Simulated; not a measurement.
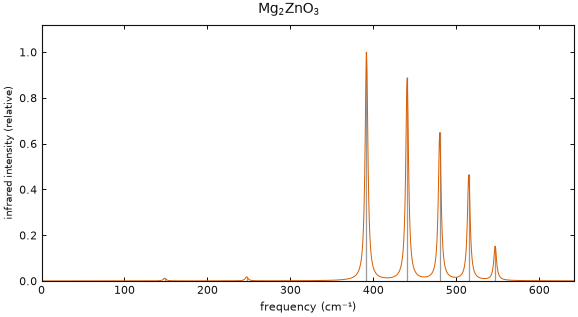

The figure shows the infrared spectrum of the zone-centre phonons for Mg₂ZnO₃, space group I-4m2 (No. 119) (cell built by us, not taken from a database). Lines are broadened by Lorentzians of 4 cm⁻¹ full width; the spectrum is scaled to its strongest line. These are zero-field (TO) frequencies; inactive modes don't show.

Structure:
```
CELL_PARAMETERS angstrom
-1.63767 1.63767 6.85374
1.63767 -1.63767 6.85374
1.63767 1.63767 -6.85374
ATOMIC_POSITIONS crystal
Mg 0.66629 0.66629 0.00000
Mg 0.33371 0.33371 0.00000
Zn 0.00000 0.00000 0.00000
O 0.58451 0.08451 0.50000
O 0.25000 0.75000 0.50000
O 0.91549 0.41549 0.50000
```

Method: infrared-active and silent optical phonons at the zone centre of an insulator with atoms at rest in the given cell, intensity summed over the level, zero macroscopic field, imaginary frequencies are negative; PAW. Level: PBE, no spin polarisation.

```tsv
setting	value
wave cutoff	420 eV
k mesh	12×12×12
occupations	fixed
pressure	0 GPa
```

Question: Which are the strongest infrared lines?

Answer: The strongest infrared line is at 391.7 cm⁻¹, followed by 440.7 (89 % of it), 480.0 (65 % of it) and 515.0 (47 % of it).

Run time: the PBE phonon run behind this took 30 min of wall time on 4 threads of Intel Xeon Platinum 8488C (Sapphire Rapids), with a peak memory of 6.5 GiB. Command: `dft run input.yaml --threads 4 --pin off --max-ram 8192MiB --backend cpu --events-out ev --progress --plain --runs-dir out`. The host was shared, and the program was a development build.
